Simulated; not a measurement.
Ru (Fm-3m, No. 225): the input geometry of a calculation; the starting structure was generated, so it need not be a known form of this composition.

```cif
data_structure
_symmetry_space_group_name_H-M 'Fm-3m'
_symmetry_Int_Tables_number 225
_cell_length_a 3.8719
_cell_length_b 3.8719
_cell_length_c 3.8719
_cell_angle_alpha 90.000
_cell_angle_beta 90.000
_cell_angle_gamma 90.000
_cell_volume 58.05
loop_
_atom_site_label
_atom_site_type_symbol
_atom_site_symmetry_multiplicity
_atom_site_Wyckoff_symbol
_atom_site_fract_x
_atom_site_fract_y
_atom_site_fract_z
_atom_site_occupancy
Ru1 Ru 4 a 0.00000 0.00000 0.00000 1
```

What will a dark-field STEM-like image along [111] show? Simulated incoherent Z contrast: every atom adds Z^1.7 spread by a probe of 0.83 Å full width; channelling and multiple scattering are left out. The speckle of an amorphous layer was added.

Answer. The columns repeat on a hexagonal net with a repeat of 1.58 Å (plane group p6mm). All columns are alike (Ru). The shortest distance between visible columns is 1.58 Å in projection. Along the beam the structure repeats every 6.71 Å (by the cell; the image doesn't show it).

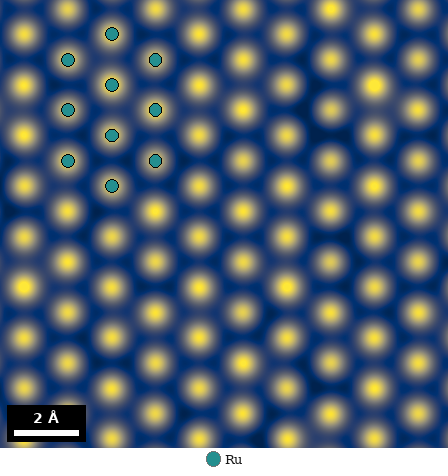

The simulated image, with the columns of the model marked in one corner.

Timing: the run behind this took 2.2 s on 2 threads (processor not recorded). The program was a development build.
